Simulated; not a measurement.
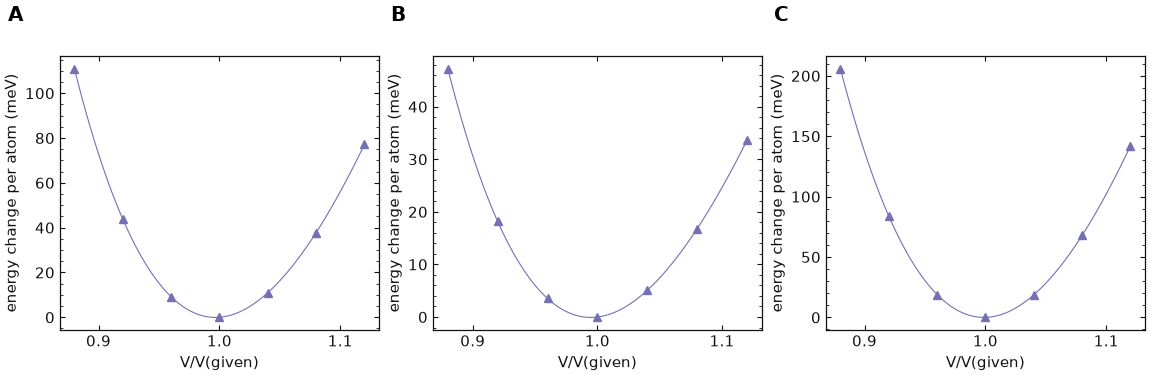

Each panel shows the energy change per atom against V/V(given) for one of these solids: In, Im-3m (No. 229), 28.8 Å³/atom; Mo, P6_3/mmc (No. 194), 16.2 Å³/atom; Ni, P6/mmm (No. 191), 11.3 Å³/atom.

Method: plane-wave DFT, scalar-relativistic PAW made under PBE with cores redone for the functional, no dispersion; the given relaxed cell is scaled uniformly, energy at zero smearing counts from the unscaled cell, pressure at the given Fermi-Dirac smearing is positive in compression. Level: revPBE, no spin polarisation.

Which panel belongs to which solid?

A is Ni (energy change per atom from 0 meV to 111 meV, V0 11.26 Å³/atom, B0 180 GPa); B is In (energy change per atom from 0.00 meV to 47.26 meV, V0 28.64 Å³/atom, B0 30.6 GPa); C is Mo (energy change per atom from 0 meV to 206 meV, V0 16.23 Å³/atom, B0 232 GPa).

For Ni, limits of the calculation: held non-magnetic: a magnetic state may lie lower.

Time and hardware: 21 timed runs behind this (revPBE equation of state) needed 0.72 to 8.5 s of wall time each (median 4.1 s), on 2 threads (processor not recorded). The program was a development build.
